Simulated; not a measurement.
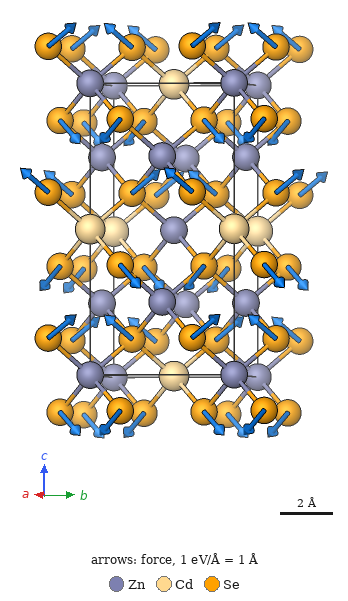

Starting geometry of solid Zn3CdSe4 (a generated structure, set up in I-42m) (coarse preliminary run) with the computed forces as blue arrows. A ball-and-stick model of the conventional cell (2 times the calculation's cell), seen from a free direction. Lengths and directions refer to the drawn axes.

Theory: DFT PBE, scalar-relativistic, plane waves, PAW. Settings: plane-wave cutoff 420 eV; k-point mesh 4 × 4 × 4; occupations gaussian; smearing width 0.1 eV; no spin polarisation; cell and atoms relaxed; force threshold 0.04 eV/Å; at most 70 steps.

Q: What follows when this structure is relaxed?

A: It isn't relaxed: the largest force vector, on Se atoms, is 1.66 eV/Å. The atoms end up moving mostly along the starting forces (cosine between the two patterns 1.00). The largest moves relative to the cell, 0.13 Å, are those of Se atoms. Zn and Cd stay in place. The drawn cell changes as follows: a = b 5.657 → 5.849 Å (+3.4 %), c 11.313 → 11.675 Å (+3.2 %); the volume changes by +10.4 %. Some distances before and after: Cd–Se 2.449 → 2.664 Å, Se–Zn 2.449 → 2.494 Å. Among the angles between lasting bonds that change: Se–Zn–Se 109.5° → 103.9°, Zn–Se–Cd 109.5° → 106.4°, Se–Zn–Se 109.5° → 112.3°. The space group stays I-42m (No. 121). The energy falls by 94.5 meV per atom in 2 accepted moves (3 points after the start). Largest force component: 0.96 eV/Å at the start, 0.023 eV/Å at the end. The pressure goes from 7.58 to 0.00 GPa. The SCF was repeated once at an unchanged geometry on a basis and grid sized afresh for the cell, which shifted the energy by 0.7 meV per atom at most.

The PBE cell relaxation behind this (8 atoms in its input) took 68 s on one thread of Arm Neoverse V2, with a peak memory of 0.52 GiB. Command: `dft run input.yaml --threads 1 --pin off --max-ram 2560MiB --backend cpu --events-out ev --progress --plain --runs-dir out`. The host was shared, so the time is rough. The program was a development build.
